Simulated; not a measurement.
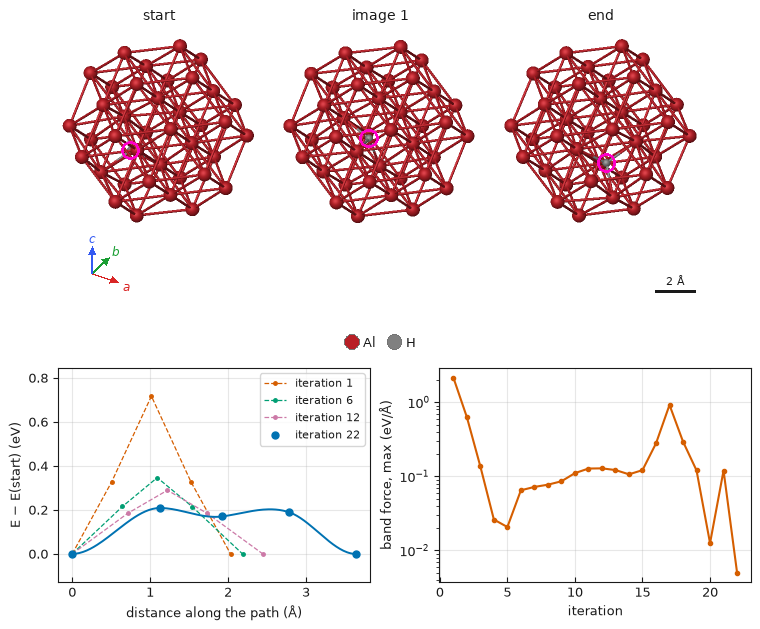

A search for the minimum-energy path of Al with an interstitial H (33 atoms in the cell) by the nudged elastic band. Images are numbered from 0 (start) to 4 (end). The plot follows the band through its iterations. A ball-and-stick model of the atoms within 5.2 Å of the middle of the path, seen from a free direction. The moving atom is ringed, with any periodic copies. Bonds to atoms that aren't drawn are left out.

All numbers below come from an electronic-structure code, DFT PBE-D3(BJ), scalar-relativistic, plane waves, PAW. Run with plane-wave cutoff 420 eV; k-point mesh 2 × 2 × 2; Gaussian smearing 0.1 eV; 3 movable images; climbing image; force threshold 0.03 eV/Å; iteration limit 80; starting path by straight interpolation.

Question: Judge this run.

Answer: The run is converged, with reservations. The band converged in 22 iterations. The largest component of the band force went from 2.2 to 0.005 eV/Å. The climbing image converged on the top of the path. A check of its curvatures found one unstable direction (−0.6 eV/Å²), as a transition state must have. The first iteration put the highest image at 0.717 eV. The barrier is about 0.209 eV in both directions, with image 1 at the top; the ends have the same energy. The profile has 2 maxima (images 1, 3) with a dip at image 2 (+0.170 eV), so the process runs in steps.

Limits of the set-up: the k-point mesh may be coarse for a cell with partly filled bands; the periodic images lie only 8.1 Å apart, so the values are limited by the cell's size.

The run took 14 min on 2 threads of Intel(R) Xeon(R) Platinum 8488C (Sapphire Rapids), on a shared host, peak memory 1.9 GiB.
